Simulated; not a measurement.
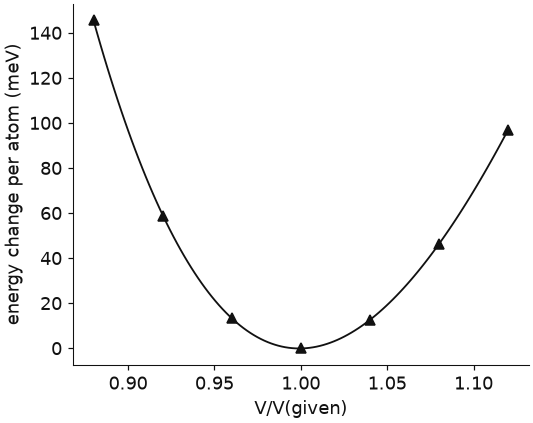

Plotted: energy change per atom against V/V(given) for Co, space group P6/mmm (No. 191).

Starting cell:
```cif
data_structure
_symmetry_space_group_name_H-M 'P 1'
_symmetry_Int_Tables_number 1
_cell_length_a 3.8556
_cell_length_b 3.8556
_cell_length_c 2.3767
_cell_angle_alpha 90.000
_cell_angle_beta 90.000
_cell_angle_gamma 120.000
_cell_volume 30.60
loop_
_atom_site_label
_atom_site_type_symbol
_atom_site_fract_x
_atom_site_fract_y
_atom_site_fract_z
_atom_site_occupancy
Co1 Co 0.00000 0.00000 0.00000 1
Co2 Co 0.33333 0.66667 0.50000 1
Co3 Co 0.66667 0.33333 0.50000 1
```

How it was computed, with an electronic-structure code: plane-wave DFT, scalar-relativistic PAW made under PBE with cores redone for the functional, no dispersion; the given relaxed cell is scaled uniformly, energy at zero smearing counts from the unscaled cell, pressure at the given Fermi-Dirac smearing is positive in compression. Level: LDA, spin-polarised. The state reached is ferromagnetic.

wave cutoff 420 eV; smearing width 0.05 eV; k mesh 11×11×15.

V(given) is 10.20 Å³/atom.

This calculation gives: equilibrium volume 10.19 Å³/atom and bulk modulus 256 GPa.

Now the level changes from LDA to BLYP, each curve being scaled from that level's own relaxed cell. The second calculation uses k mesh 12×12×17. Predict the effect.

The equilibrium volume rises from 10.19 to 11.56 Å³/atom (+13 %) and the bulk modulus falls from 256 to 182 GPa (−29 %). As usual, the local density approximation binds more tightly than this gradient-corrected functional.

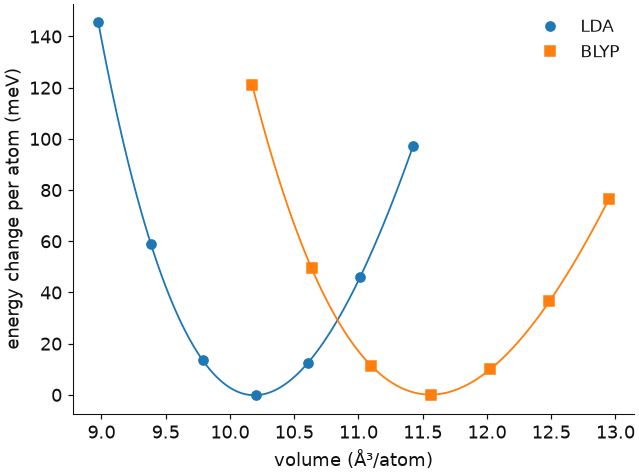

The two results together.

For LDA, limits of the calculation: search for a lower magnetic state is off.

V0 and the bulk modulus come from third-order Birch–Murnaghan fits.

Cost: 14 timed runs behind this (inputs of 3 atoms) took 13 to 29 s of wall time each (median 19 s), on 2 threads (processor not recorded). The program was a development build.
